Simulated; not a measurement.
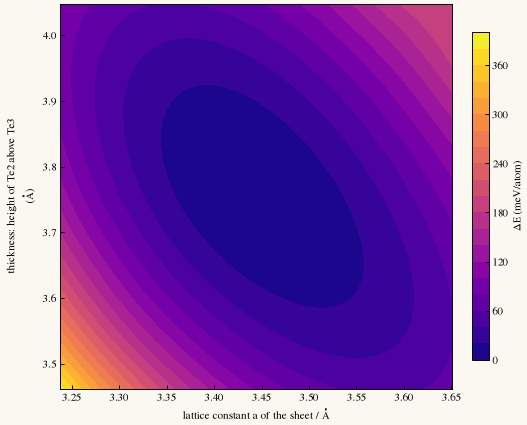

A two-dimensional sheet of Te₂Mo of the 1T type (3 atoms in the cell). The lattice constant and the thickness of a sheet are varied, nothing relaxed. First axis: lattice constant a of the sheet (both vectors scaled alike). Second axis: thickness: height of Te2 above Te3, all heights scaled alike. The grid has 7 × 7 points. Points are written as (first, second). All energies are given in meV/atom relative to the lowest grid point. These are results of DFT PBE+D3(BJ), scalar-relativistic, plane waves, PAW, not measurements. Settings: cutoff 420 eV, k-mesh 15×15×1, gaussian smearing 0.1 eV, no spin polarisation.

In the figure: filled contours. Between grid points the surface is interpolated.

The lowest grid point is at (3.444 Å, 3.755 Å). It is the only kind of minimum in the scanned range. The highest grid point, (3.238 Å, 3.462 Å), lies 387 meV/atom above the lowest. Round the minimum the valley is strongly tilted: raising the first coordinate shifts the best value of the second coordinate downwards (coupling k₁₂/√(k₁₁k₂₂) about 0.6).

The system is changed to a two-dimensional sheet of MoSe₂ of the 1T type (3 atoms in the cell); the new grid has 7 × 7 points, laid about the new relaxed structure.

Q: How does the landscape change?

A: The minimum (interpolated where it lies between grid points) moves from (3.444 Å, 3.755 Å) to (3.234 Å, 3.472 Å). The curvature at the minimum changes from about 15 to 18 eV/Å² along the first coordinate and from about 6.1 to 7.2 eV/Å² along the second coordinate (per cell).

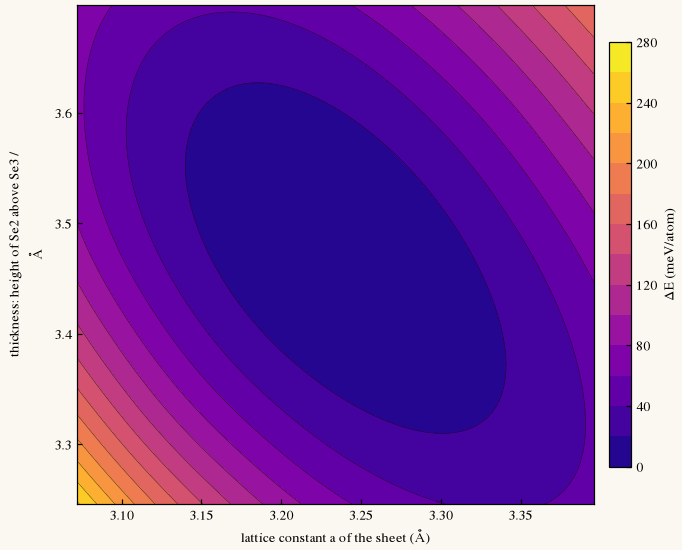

The map after the change, on a colour scale of its own. The picture shows filled contours. Between grid points the surface is interpolated.

PAW datasets: the set soft_1.

Run times: of two timed runs behind this (inputs of 3 atoms), the shorter needed 4.2 min of wall time and the longer 27 min, on 1 to 2 threads of Arm Neoverse N1 or Intel Xeon 6975P-C (Granite Rapids). Launch command of the longer: `dft run input.yaml --threads 1 --pin off --max-ram 3072MiB --backend cpu --events-out ev --progress --plain --runs-dir out`. The hosts were shared with other jobs. The program was a development build.
